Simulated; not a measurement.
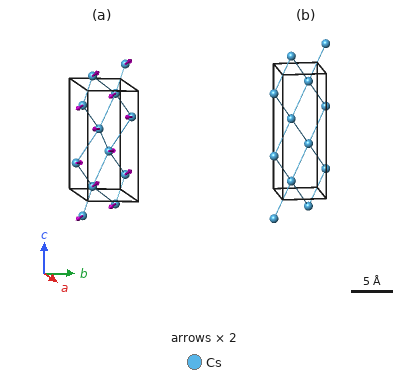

The structure of crystalline Cs (built on the iodine_64 type) before (left) and after (right) a relaxation, at one scale. The purple arrows give the displacements (the part carried along by the change of the cell is left out), 2 times their true length.

Style: ball-and-stick. Shown: the cell of the calculation, slightly off an axis.

Case: iodine type (Cmce, No. 64).

All numbers below come from an electronic-structure code, DFT PBE, scalar-relativistic, plane waves, PAW.

The input:
```yaml
crystal:
  lattice:
    - [5.2530932725, -3.4718927969, 0.0]
    - [5.2530932725, 3.4718927969, 0.0]
    - [0.0, 0.0, 14.1627159765]
  atoms:
    - { symbol: Cs, position: [0.85, 0.15, 0.117] }
    - { symbol: Cs, position: [0.65, 0.35, 0.617] }
    - { symbol: Cs, position: [0.15, 0.85, 0.883] }
    - { symbol: Cs, position: [0.35, 0.65, 0.383] }
basis:
  ecutwfc: 420
kpoints:
  mp_grid: { grid: [8, 8, 4] }
hamiltonian:
  xc: pbe
scf:
  occupations: { method: gaussian, width: 0.1 }
output:
  forces: true
  stress: true
  eigenvalues: true
relax:
  adjacent_minimum: "off"
  f_tol: 0.01
  max_steps: 80
  cell: { stress_tol: 0.05 }
```

Summarise the run.

Answer. After 9 accepted moves (10 points after the start) the energy has fallen by 157 meV per atom. The largest force component goes from 0.32 to 0.0017 eV/Å. Pressure: 0.05 GPa at the start and 0.00 GPa at the end. At 1 point the geometry stayed and the basis and grid were re-selected for the new cell (energy shift of 0.2 meV per atom at most each time). The largest moves relative to the cell, 0.75 Å, are those of Cs1, Cs2, Cs3 and Cs4. Cs3 goes roughly along [1 −1 0]. The drawn cell changes as follows: a = b 6.297 → 5.432 Å (−13.7 %), c 14.163 → 16.025 Å (+13.1 %), γ 66.9° → 84.5°; the volume changes by −8.9 %. Near-neighbour distances that change, for instance: Cs1–Cs3 3.914 → 5.442 Å, Cs1–Cs1 6.297 → 5.432 Å, Cs1–Cs4 6.464 → 5.672 Å, Cs1–Cs3 (another image) 6.364 → 5.679 Å. Bond angles that change, for instance: Cs3–Cs1–Cs4 81.6° → 95.5°, Cs3–Cs1–Cs4 167.0° → 179.7°, Cs3–Cs1–Cs4 169.5° → 179.9°. The space group, which depends on the tolerance, stays Cmce (No. 64). The run took roughly 4 core-minutes on a shared host.
